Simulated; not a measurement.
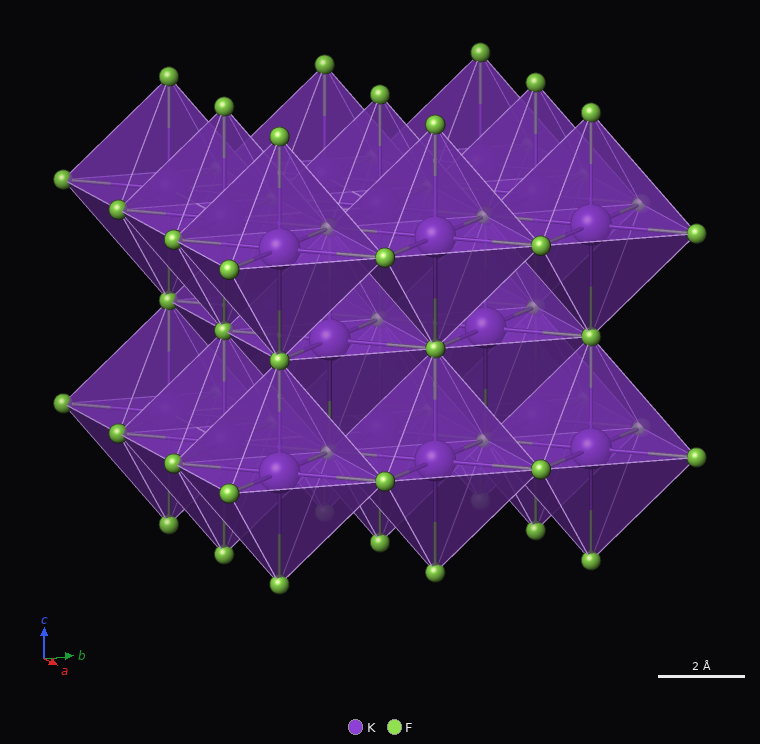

Fig. 1: The structure as given in the input (polyhedral view of the cell 2 times as large as that of the calculation, set on its symmetry axes, repeated 2 × 2 × 1, seen slightly off an axis; polyhedra are completed across the faces of the cell).

Run report: KF, band-structure calculation

- system: KF (Immm, 2 atoms in the cell)
- method: DFT, r2SCAN, plane waves, PAW, no spin polarisation

The structure was built on a prototype by a generator. The geometry comes from this level: r2SCAN (a point of a series of strains). It belongs to a series of runs on one base structure; here: shear_xy strain -6.0%.

The input:
```yaml
crystal:
  lattice:
    - [-0.0791040768, 2.6589605635, 2.6589605635]
    - [2.6589605635, -0.0791040768, 2.6589605635]
    - [2.5798564867, 2.5798564867, 0.0]
  atoms:
    - { symbol: K, position: [0.0, 0.0, 0.0] }
    - { symbol: F, position: [0.5, 0.5, 0.5] }
kpoints:
  mp_grid: { grid: [8, 8, 8] }
  band_path:
    path:
      - [0.0, 0.0, 0.0]
      - [0.5, 0.0, 0.5]
      - [0.625, 0.25, 0.625]
      - [0.375, 0.375, 0.75]
      - [0.5, 0.5, 0.5]
      - [0.5, 0.25, 0.75]
    npoints: 1
hamiltonian:
  xc: r2scan
scf:
  occupations: { method: fixed }
  n_extra_bands: 4
output:
  forces: true
  stress: true
  eigenvalues: true
  write_density: true
  write_potential: true
  elf: true
  volumetric_format: npy
```

Run as:
```bash
dft run input.yaml --threads 4 --pin off --max-ram 3686MiB --backend cpu --events-out ev --progress --plain --runs-dir out
```

Output:
```
scf.n_extra_bands = 4 over 8 filled bands (N_el = 16.0): the run solves 12 bands
Engine: dft, x86_64-unknown-linux-gnu
Pseudopotentials: kind: paw
Pseudopotential: K, paw, valence charge 9, recommended cutoff 500 eV (meta_gga), K.paw
Pseudopotential: F, paw, valence charge 7, recommended cutoff 500 eV (meta_gga), F.paw
Functional definition: r2SCAN
  parameter k0 = 0.174
  parameter k1 = 0.065
  parameter a1 = 4.9479
  exchange = r2scan_x(k0 = k0, k1 = k1, a1 = a1)
  correlation = r2scan_c
Crystal: 2 atoms, lattice volume = 37.565 Å³
Basis set: ecut = 500 eV, 945 PW (Γ), exchange–correlation on 120×120×108 points (64 copies of the dense FFT grid, shifted against one another)
Bands: 12, of which v1, the nominal top of the filled ones, is band 8 counted from 1 (7 counted from 0)
Symmetry: 8 space group operations
Space group: Immm (ITA 71), of the structure as read, at distance tolerance 3.3e-5 Å
k-points: 95 of 512
Non-local potential: K, projectors of the file, l = 0: 3, l = 1: 2, l = 2: 2
Non-local potential: F, projectors of the file, l = 0: 2, l = 1: 2, l = 2: 1
PAW form: soft (Blöchl's): semilocal exchange-correlation on the pseudo side does not see the compensation charge
PAW frozen core: K, regenerated for the run's functional (the file was generated under x = pbe(κ = 0.804, μ = 0.2195149727645171), c = pbe(β = 0.06672455060314922))
PAW frozen core: F, regenerated for the run's functional (the file was generated under x = pbe(κ = 0.804, μ = 0.2195149727645171), c = pbe(β = 0.06672455060314922))
PAW one-centre angular grid: K, 302 points (default); XC on 160 Gauss nodes
PAW one-centre angular grid: F, 302 points (default); XC on 160 Gauss nodes
Initial density: superposition of atomic densities (neutral atoms: chi_scale 0, normalization atom), corrected by the library's trained network
Initial wavefunctions: pseudopotential atomic-orbital guess
Functional: x = r2scan, c = r2scan; τ floored in thin density (d = 2e-4 eV/Å³)
SCF iter   1: F=—  HF=-2355.147251 eV  |F-HF|=—  |Δ(HF+E_count)|=         —  Δρ=7.47e-3  dr2=1.94e-2  dr2_τ=2.75e-2  ethr=1.77e-3  ⟨swp⟩=4.2  Hψ=6204  notcnv=0  defer=152
preconditioner: auto → none  [insulator: Δε(μ)=7.187 eV  Ē_g=18.838 eV  n_scr=14 (ndim 8)  ℏωp=22.7 eV  f_vac=0.120  ε∞_Penn≈2.4]
SCF iter   2: F=—  HF=-2355.187476 eV  |F-HF|=—  |Δ(HF+E_count)|=   4.02e-2  Δρ=5.34e-3  dr2=3.88e-3  dr2_τ=8.86e-4  ethr=1.21e-4  ⟨swp⟩=3.0  Hψ=2899  notcnv=0  defer=184
SCF iter   3: F=—  HF=-2355.186558 eV  |F-HF|=—  |Δ(HF+E_count)|=   9.19e-4  Δρ=1.52e-3  dr2=3.12e-4  dr2_τ=6.04e-5  ethr=2.43e-5  ⟨swp⟩=2.0  Hψ=1995  notcnv=0  defer=189
SCF iter   4: F=—  HF=-2355.186527 eV  |F-HF|=—  |Δ(HF+E_count)|=   3.07e-5  Δρ=2.20e-4  dr2=4.12e-6  dr2_τ=2.01e-6  ethr=1.95e-6  ⟨swp⟩=3.0  Hψ=1817  notcnv=0  defer=190
SCF iter   5: F=—  HF=-2355.186531 eV  |F-HF|=—  |Δ(HF+E_count)|=   3.44e-6  Δρ=3.03e-5  dr2=1.13e-7  dr2_τ=3.82e-8  ethr=2.58e-8  ⟨swp⟩=2.3  Hψ=1856  notcnv=0
SCF iter   6: F=-2355.186531 eV  HF=-2355.186531 eV  |F-HF|=3.86e-9  |Δ(HF+E_count)|=   1.44e-7  Δρ=5.77e-6  dr2=4.85e-9  dr2_τ=1.19e-9  ethr=6.25e-10  ⟨swp⟩=9.0  Hψ=8759  notcnv=0
SCF 1 converged in 6 iterations: F = -2355.186531 eV  dr2 = 4.85e-9
  greatest PAW one-centre occupation: 0.989 electrons in one spin orbital (limit 2), on the K atom at site 0 (counted from 0), in its partial waves of l = 0
NSCF: frozen V_eff on 6 k-points
SCF converged after 6 iterations
Free energy (F): -2355.186531 eV
Harris-Foulkes:  -2355.186531 eV  (|F-HF|=3.86e-9)
Internal energy: -2355.186531 eV  (E = F + TS)
E sigma→0 (E₀):  -2355.186531 eV
Fermi energy:    1.060552 eV
--- Per-component energies (eV) ---
  E_band       = -136.841207
  E_kinetic    = 463.795034
  E_local      = -1103.890902  (includes V_loc(G=0)·N_el)
  E_nonlocal   = 85.245611
  E_hartree    = 398.516527
  E_xc         = -214.607181
  E_vxc        = -304.750989  (∫ρ·V_xc dr)
  E_paw        = -990.685668  (= ΣΔE_a)
  E_vpaw       = -94.245739  (= ΣTr[D̂ρ^β])
  E_aug_tail   = 0.001015  (compensation charges beyond the density's cutoff)
  E_vtau       = 19.973443  (kinetic-family band-sum trace: ∫τ·v_τ [+ j·A + Jᵃ·Aᵃ] dr)
  E_ewald      = -993.333390
  E_core_change = -0.227577  (= ΣΔE_core)
  E_smearing   = -0.000000  (= −TS)
  E_closure    = -0.000000  (closes the sum)
  Σ components = -2355.186531   (vs F -2355.186531, Δ=0.00e0)
--- Forces (eV/Å), atoms counted from 1 ---
  atom   1  K      0.00000000     0.00000000    -0.00000000
  atom   2  F      0.00000000     0.00000000    -0.00000000
  max |Σ_I F_I| component: 1.28e-29 eV/Å
--- Stress (GPa, compression-positive) ---
       -0.001358       0.740811       0.000000
        0.740811      -0.001358      -0.000000
        0.000000      -0.000000      -0.053757
  P = ⅓ Tr σ = -0.0188 GPa (-0.188 kbar)
--- Band table (eV; the first three rows and the last of 95) ---
  k-point 0: bands = ["-25.9877", "-18.7693", "-8.4674", "-8.4585", "-8.4422", "1.0057", "1.0265", "1.0606", "7.9342", "12.2122", "12.5017", "12.8410"]
  k-point 1: bands = ["-25.9715", "-18.7816", "-8.4978", "-8.4716", "-8.4622", "0.9075", "0.9465", "0.9844", "8.3939", "12.3389", "12.4441", "12.8808"]
  k-point 2: bands = ["-25.9321", "-18.8119", "-8.6199", "-8.4819", "-8.4816", "0.6089", "0.8062", "0.8535", "9.5332", "11.8718", "13.0319", "13.4786"]
  k-point 94: bands = ["-25.8641", "-18.7964", "-9.0409", "-8.7091", "-8.6415", "0.8375", "0.9528", "1.0179", "9.8200", "12.3390", "13.5538", "15.6485"]
```

File bands.tsv:
```
# k_distance	band_0	band_1	band_2	band_3	band_4	band_5	band_6	band_7	band_8	band_9	band_10	band_11
# fermi_ev = 1.060552
# lock_threshold_ev = 1e-6
# [0, 0, 0] at k_distance = 0.000000
# [0.5, 0, 0.5] at k_distance = 1.183081
# [0.625, 0.25, 0.625] at k_distance = 1.601086
# [0.375, 0.375, 0.75] at k_distance = 2.310908
# [0.5, 0.5, 0.5] at k_distance = 3.041903
# [0.5, 0.25, 0.75] at k_distance = 3.877913
# levels_relative_to = fermi_ev
# free_energy_ev = -2355.186531
# largest_residual_norms_ev = 8.595e-4 9.730e-4 9.641e-4 1.751e-4 2.137e-4 1.016e-3 9.258e-4 8.722e-4 1.327e-3 1.458e-3 1.083e-3 1.261e-3
0.000000	-27.048214	-19.829809	-9.527913	-9.519037	-9.502759	-0.054840	-0.034044	0.000000	6.873683	11.151665	11.441195	11.780489
1.183081	-26.921808	-19.855059	-10.116300	-9.736213	-9.731671	-0.228984	-0.081544	-0.078832	8.754789	11.251131	12.516346	14.505312
1.601086	-26.921507	-19.879197	-10.012876	-9.753726	-9.667721	-0.360851	-0.228047	-0.207342	9.537409	11.397120	12.020881	14.416239
2.310908	-26.919151	-19.876564	-9.994660	-9.774650	-9.690546	-0.352562	-0.268797	-0.204116	9.673896	11.288597	12.118645	14.444709
3.041903	-26.936111	-19.916063	-9.851131	-9.568930	-9.555777	-0.815603	-0.446405	-0.382959	9.772300	11.413421	12.756623	13.184673
3.877913	-26.919846	-19.880143	-9.924236	-9.921159	-9.608225	-0.433878	-0.180489	-0.179541	10.346304	10.364253	12.167732	14.381572
```

File rho_z.tsv:
```
# z_ang	rho[e/angstrom^3]
# format = dft-planar-average/11
# lattice	-0.079104077	2.658960563	2.658960563
# lattice	2.658960563	-0.079104077	2.658960563
# lattice	2.579856487	2.579856487	0.000000000
# sites	2
# site	19	0.000000000	0.000000000	0.000000000
# site	9	2.579856487	2.579856487	2.658960563
0.000000	5.681333e-1
0.135128	5.563160e-1
0.270257	5.201738e-1
0.405385	4.608265e-1
0.540514	3.859722e-1
0.675642	3.101474e-1
0.810771	2.501568e-1
0.945899	2.190931e-1
1.081028	2.257150e-1
1.216156	2.784316e-1
1.351284	3.802454e-1
1.486413	5.146120e-1
1.621541	6.429770e-1
1.756670	7.213297e-1
1.891798	7.213297e-1
2.026927	6.429770e-1
2.162055	5.146120e-1
2.297184	3.802454e-1
2.432312	2.784316e-1
2.567440	2.257150e-1
2.702569	2.190931e-1
2.837697	2.501568e-1
2.972826	3.101474e-1
3.107954	3.859722e-1
3.243083	4.608265e-1
3.378211	5.201738e-1
3.513340	5.563160e-1
```

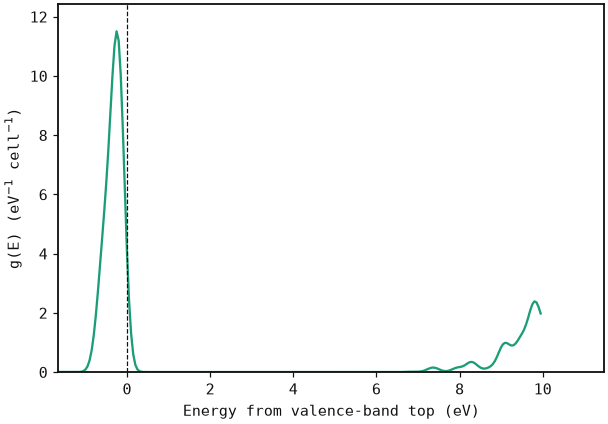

Fig. 2: Density of states (the curve is built from the levels of the k mesh with Gaussians 0.3 eV wide, which also blur the band edges), with energies from the valence-band top. There is a gap of 6.87 eV on the k-point mesh. Small ripples come from the finite k-point mesh.

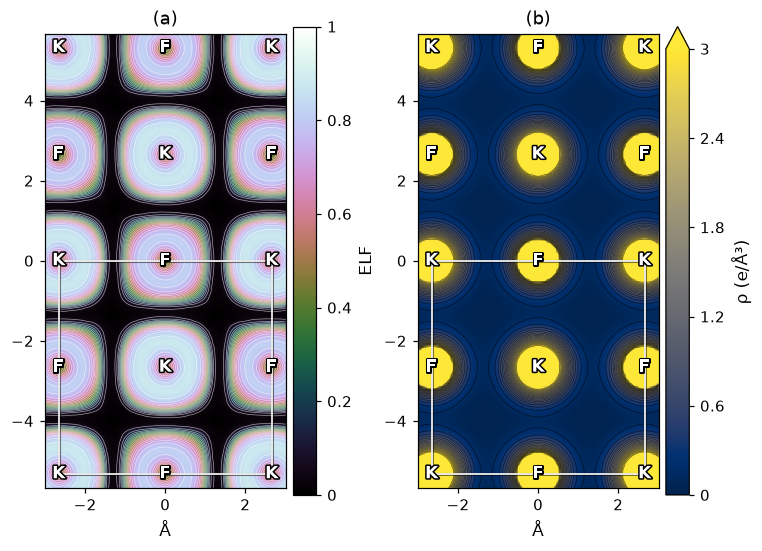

Fig. 3: (a) electron localisation function; (b) valence charge density (pseudo) on the (11̄0) plane of the conventional cell. The plane passes through K and F nuclei. K–F (2.66 Å): ρ is about 0.12 e/Å³ halfway; the ELF is about 0.05 at the midpoint (a closed-shell, largely ionic contact). Away from the nuclei the density in this plane falls to 0.02 e/Å³ at its lowest. The strong features right at K lie inside the PAW spheres (semicore, d or f shells) and say nothing about bonding. The plotted fields are those of the smooth pseudo-waves, so they aren't physical inside the PAW spheres.

Summary:

- outcome: converged
- space group (tolerance 0.01 Å): Immm (71)
- electrons treated: 16
- free energy: −2355.1865 eV
- Fermi energy: 1.061 eV
- gap on the k-point mesh: 6.87 eV
- pressure: −0.02 GPa
- largest force (length of the vector): under 0.001 eV/Å
- hardware: 4 threads of an x86-64 CPU, shared host
- wall time: 4.2 s (CPU time 13 s)
- peak memory: 0.48 GiB
